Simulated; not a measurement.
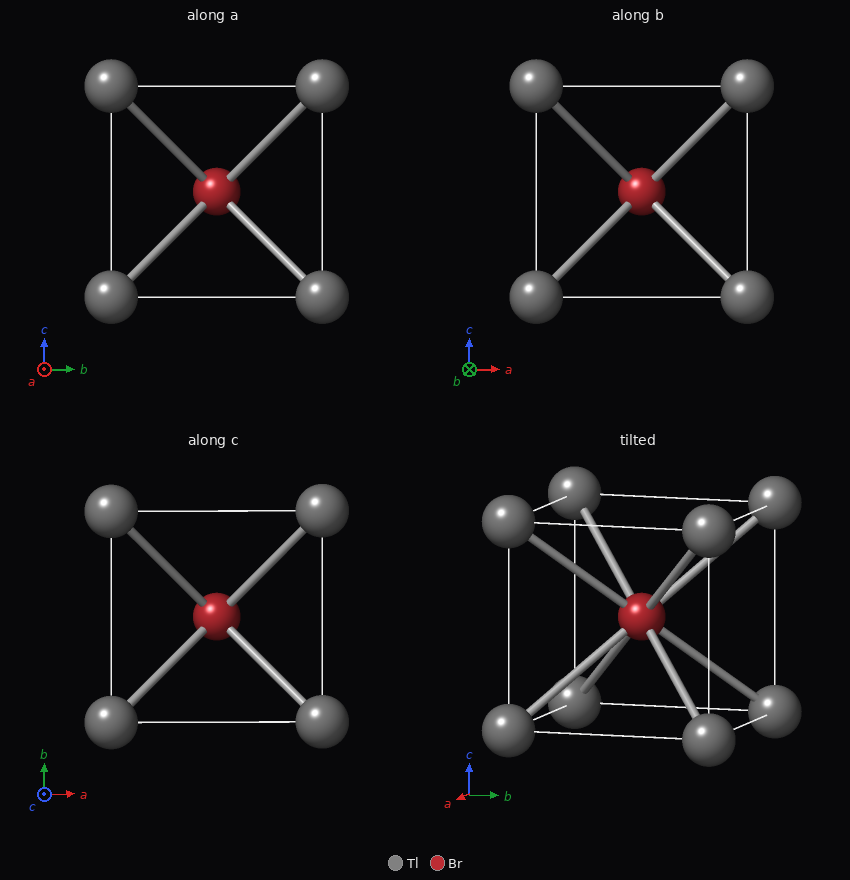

The figure gives a ball-and-stick picture of the atoms, viewed along the a axis, along the b axis, along the c axis and slightly off an axis. The lines enclose the unit cell; boundary atoms appear with their images.

Lattice parameters: a = 3.9949 Å, b = 3.9949 Å, c = 3.9949 Å, α = 90.000°, β = 90.000°, γ = 89.805°.

### Express the structure as a CIF in P1 with every atom of the cell.

```cif
data_structure
_symmetry_space_group_name_H-M 'P 1'
_symmetry_Int_Tables_number 1
_cell_length_a 3.9949
_cell_length_b 3.9949
_cell_length_c 3.9949
_cell_angle_alpha 90.000
_cell_angle_beta 90.000
_cell_angle_gamma 89.805
_cell_volume 63.76
loop_
_atom_site_label
_atom_site_type_symbol
_atom_site_fract_x
_atom_site_fract_y
_atom_site_fract_z
_atom_site_occupancy
Tl1 Tl 0.0000 0.0000 0.0000 1
Br1 Br 0.5000 0.5000 0.5000 1
```

The cell started as a structure type filled with these elements by a generator (whether the compound takes this form wasn't checked). The cell was then strained or its atoms displaced on purpose. The program was used for an electronic-structure calculation on it.

The r2SCAN single point behind this (2 atoms in its input) needed 2.4 s (wall time) on 4 threads (processor not recorded). The program was a development build.
